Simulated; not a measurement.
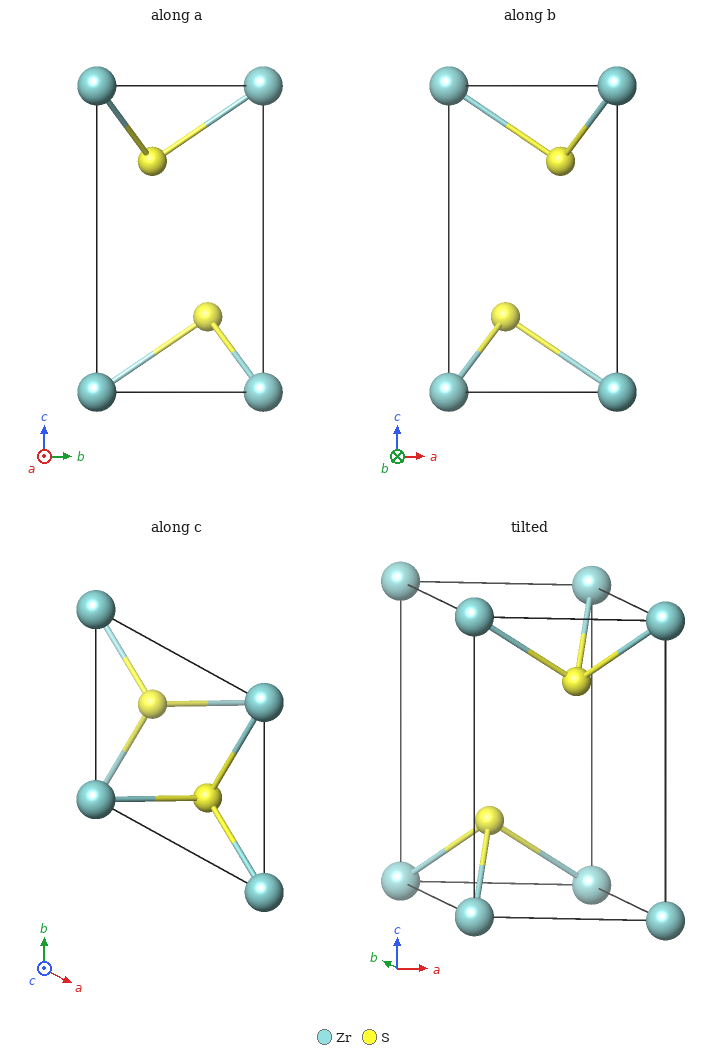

Drawn in the ball-and-stick manner and seen along the a axis, along the b axis, along the c axis and slightly off an axis. The unit cell is drawn as a box.

Lattice parameters: a = 3.6747 Å, b = 3.6328 Å, c = 5.8569 Å, α = 90.000°, β = 90.000°, γ = 118.870°.

Put the structure into a CIF in P1 with every atom of the cell, with free fractional coordinates to two decimals.

Answer.
```cif
data_structure
_symmetry_space_group_name_H-M 'P 1'
_symmetry_Int_Tables_number 1
_cell_length_a 3.6747
_cell_length_b 3.6328
_cell_length_c 5.8569
_cell_angle_alpha 90.000
_cell_angle_beta 90.000
_cell_angle_gamma 118.870
_cell_volume 68.47
loop_
_atom_site_label
_atom_site_type_symbol
_atom_site_fract_x
_atom_site_fract_y
_atom_site_fract_z
_atom_site_occupancy
Zr1 Zr 0.00 0.00 0.00 1
S1 S 0.34 0.67 0.25 1
S2 S 0.66 0.33 0.75 1
```

The structure was taken from a structure type filled with these elements by a generator (whether the compound takes this form wasn't checked). The cell was then strained or its atoms displaced on purpose. The program was used for an electronic-structure calculation on it.

Timing: the PBE single point behind this (3 atoms in its input) took 44 s (wall time) on 4 threads (processor not recorded). Command: `dft run input.yaml --threads 4 --pin off --max-ram 3686MiB --backend cpu --events-out ev --progress --plain --runs-dir out`. The program was a development build.
